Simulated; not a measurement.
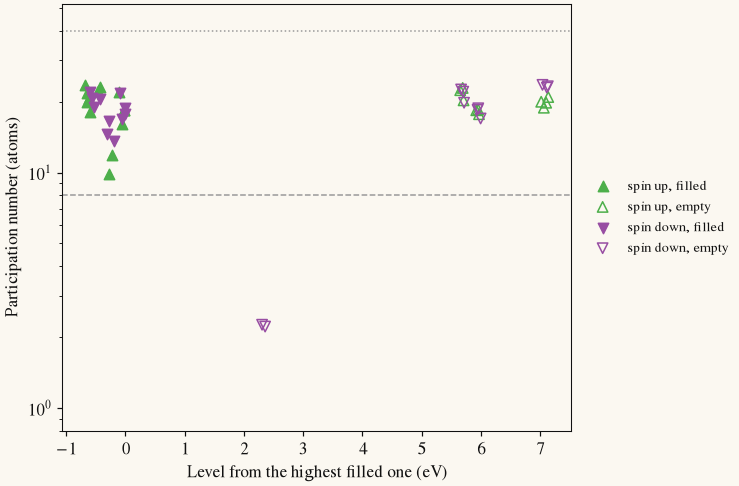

Levels near the gap of a 40-atom cell against the number of atoms over which each spreads (dotted: all atoms; dashed: a fifth of them). Host BaZrO₃ with N on a site of O.

System: Ba8Zr8O23N (defect cell), 40 atoms in the cell, cell charge +1 e.

DFT, HSE06, PAW, plane waves, one k point, (0.25, 0.25, 0.25), 420 eV cutoff, Fermi-Dirac smearing of 0.01 eV.

Which of these levels are localised (under the dashed line)?

2 of the 45 levels shown spread over less than a fifth of the cell: 2.31 eV (spin down, empty, over about 2 atoms, mostly N) and 2.36 eV (spin down, empty, over about 2 atoms, mostly N).

What is the spin state?

The cell's moment is 2.0 μB.

One k point in a finite cell, so levels carry errors of tenths of an eV.

Cost: a run of the HSE06 single point behind this (40 atoms in its input) took 15 s of wall time on one NVIDIA GB200 GPU, with 8 threads of Arm Neoverse V2. The host was shared, so the time is rough. The program was a development build.
